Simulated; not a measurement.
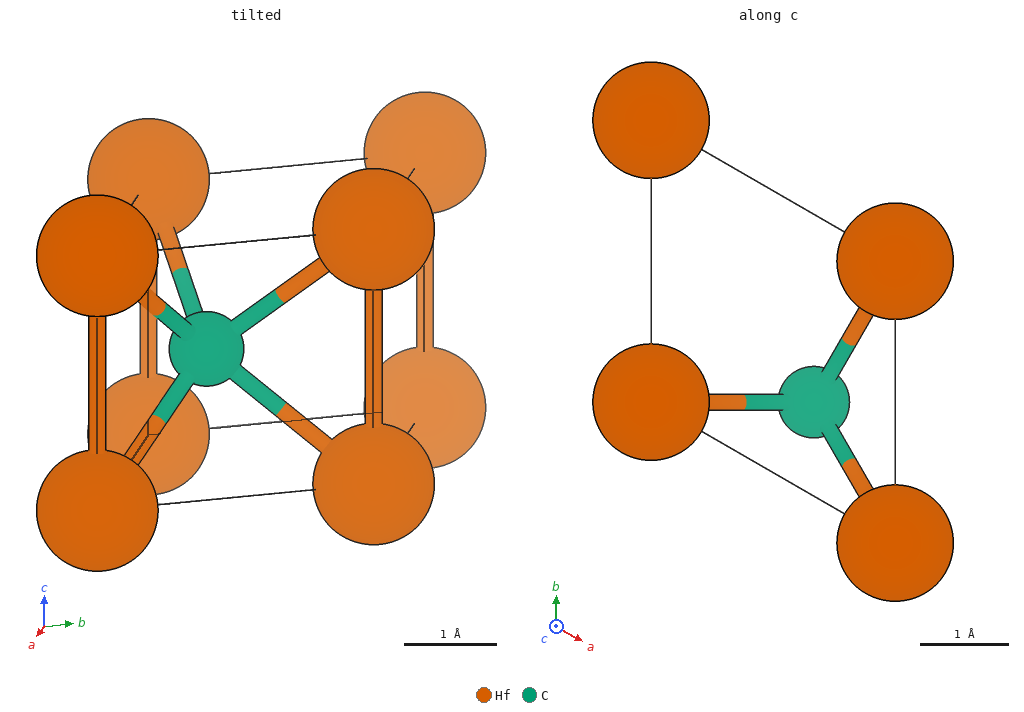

Structure drawing (ball-and-stick), viewed slightly off an axis and along the c axis. Atoms at the boundary of the conventional unit cell (the box) are drawn once for each face, edge or corner they touch. Cell: a = 3.23 Å, b = 3.23 Å, c = 2.90 Å, α = 90.00°, β = 90.00°, γ = 120.00°.

Starting structure: a structure type filled with these elements by a generator (whether the compound takes this form wasn't checked). Earlier steps of the study, as a rule a relaxation of our own, may have changed the cell and positions, so they can lie some per cent off the listed ones. The program was used for an electronic-structure calculation on it.

Describe the arrangement of the atoms.

Answer. This is HfC. Space group: P-6m2 (No. 187). Lattice: primitive hexagonal. In terms of structure types, this is tungsten carbide (WC) type. Content of the cell: 1 Hf, 1 C (Z = 1). With all contacts inside bonding distance counted, the coordination numbers are Hf 8 and C 6. Some metal-metal contacts may not be counted.

Results below were computed with an electronic-structure code, DFT r2SCAN, scalar-relativistic, plane waves, PAW; the settings were a cutoff energy of 500 eV, a 12×12×12 mesh of k-points, Gaussian smearing of 0.05 eV, no spin polarisation.

Classify it as metallic or gapped, with the value.

Answer. No gap: in this calculation bands cross the Fermi level.

What are the atomic charges by Bader's partition?

Answer. Hf +1.94 e; C -1.94 e.

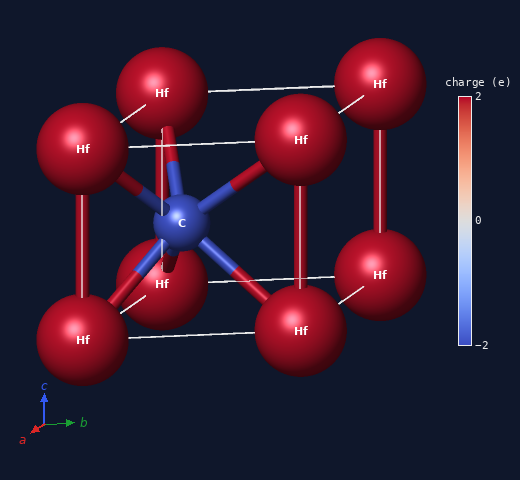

The atoms coloured by those charges. The run's cell of 2 atoms is drawn.

Does this geometry sit at a stationary point of the energy?

Answer. Yes. All forces vanish to within 0.01 eV/Å. The pressure is 0.0 GPa, close to zero.

Run time: the r2SCAN single point behind this (2 atoms in its input) took 30 s on 2 threads of Arm Neoverse V2, with a peak memory of 0.48 GiB. The command was `dft run input.yaml --threads 2 --pin off --max-ram 2662MiB --backend cpu --events-out ev --progress --plain --runs-dir out`. The host was shared, and the program was a development build.
